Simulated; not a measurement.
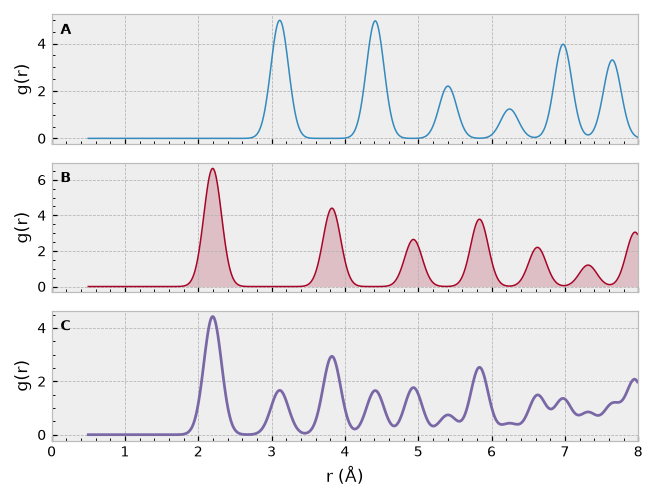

Element-resolved g(r), computed from the atomic positions of SiB3, each distance broadened by a Gaussian of σ = 0.12 Å. Basis of the simulation: the end point of a relaxation with DFT PBE, scalar-relativistic, plane waves, PAW; the starting structure was generated, so it need not be a known form of this composition.

```
Si B
1.0
     3.12322    0.00000    0.00000
     0.00000    3.12322    0.00000
     0.00000    0.00000    3.12322
Si B
1 3
Direct
  0.50000 0.50000 0.50000
  0.00000 0.50000 0.00000
  0.50000 0.00000 0.00000
  0.00000 0.00000 0.50000
```

The panels are unlabelled. Name the pair for each.

panel A is Si–Si (first distance 3.12 Å); panel B is Si–B (first distance 2.21 Å); panel C is B–B (first distance 2.21 Å).

Tabulate the first and second shells, merging distances less than 0.12 Å apart and averaging over sites.

| pair | first shell (Å) | neighbours in it | second shell (Å) | neighbours in the second |
| --- | --- | --- | --- | --- |
| Si–Si | 3.12 | 6 Si per Si | 4.42 | 12 |
| Si–B | 2.21 | 12 B per Si | 3.83 | 24 |
| B–B | 2.21 | 8 B per B | 3.12 | 6 |

Timing: the PBE cell relaxation behind this (4 atoms in its input) needed 15 s of wall time on one thread of Arm Neoverse V1, with a peak memory of 0.33 GiB. Launch command: `dft run input.yaml --threads 1 --pin off --max-ram 2048MiB --backend cpu --events-out ev --progress --plain --runs-dir out`. The host was shared with other jobs. The program was a development build.
